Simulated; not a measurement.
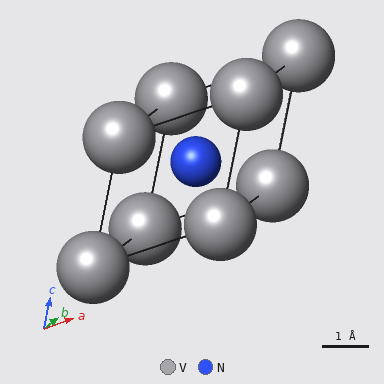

Spheres-only representation of a periodic structure, projected slightly off an axis. The simulation cell is drawn as a box.

```yaml
crystal:
  lattice:
    - [0.00000, 2.10522, 2.10522]
    - [2.10522, 0.00000, 2.10522]
    - [2.10522, 2.10522, 0.00000]
  atoms:
    - { symbol: V, position: [0.00000, 0.00000, 0.00000] }
    - { symbol: N, position: [0.50000, 0.50000, 0.50000] }
```

Results below were computed with DFT, PAW plane waves, PBE+U; the settings were a kinetic-energy cutoff of 420 eV, a 10×10×10 grid in reciprocal space, Fermi-Dirac smearing of 0.1 eV, U_eff = 2.01 eV on V d, collinear spins. The state is ferromagnetic.

**What net charge does each kind of atom have (Bader)?**

V +1.64 e; N -1.64 e.

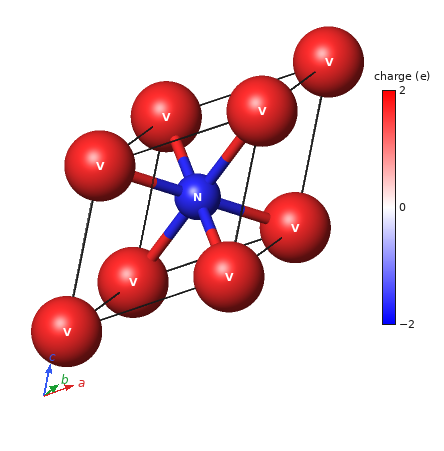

The atoms coloured by those charges.

Note that this is a generated cell, made by putting these elements into a known structure type (the compound may or may not exist in this form), and that it hasn't been relaxed. An electronic-structure calculation with the program was run on it.

Timing: the run behind this (2 atoms in its input) took 78 s (wall time) on one thread (processor not recorded). The program was a development build.
